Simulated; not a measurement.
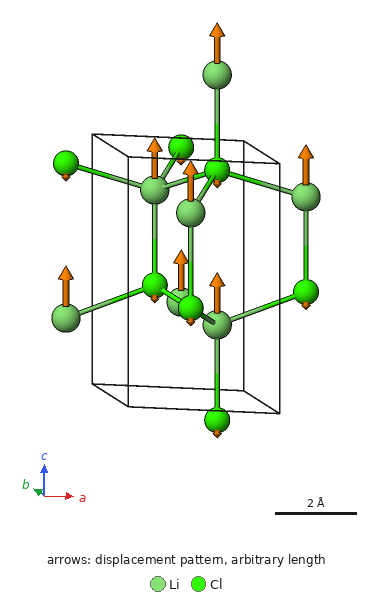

Phonons of solid LiCl (a generated structure), space group P6₃mc (No. 186), at the zone centre. The optical levels lie at 75 (×2), 186, 289, 302 (×2), 307 (×2), 356 cm⁻¹. One mode is drawn. The orange arrows give the relative displacements of the atoms. A ball-and-stick model of the cell of the calculation, seen slightly off an axis.

The calculation used an electronic-structure code, DFT PBE, scalar-relativistic, plane waves, PAW. Set-up: plane-wave cutoff 420 eV; k-point mesh 6 × 6 × 4; occupations fixed; no spin polarisation.

Frequencies are those without the non-analytic (LO–TO) term.

Which of these frequencies is the drawn mode's?

Answer. The level at 289 cm⁻¹. This is the A₁ mode, optical level 3 of 6, counted from below, infrared- and Raman-active by symmetry. The Li sublattice moves against the Cl sublattice, along c; it stretches short Cl–Li bonds (2.39 Å); the kinetic energy is shared as Li 84 %, Cl 16 %. Its infrared intensity is 8.6 (D/Å)²/amu.

Timing: the PBE phonon run behind this took 67 s (wall time) on one thread of Arm Neoverse V2, with a peak memory of 0.52 GiB. Launch command: `dft run input.yaml --threads 1 --pin off --max-ram 2560MiB --backend cpu --events-out ev --progress --plain --runs-dir out`. The host was shared with other jobs. The program was a development build.
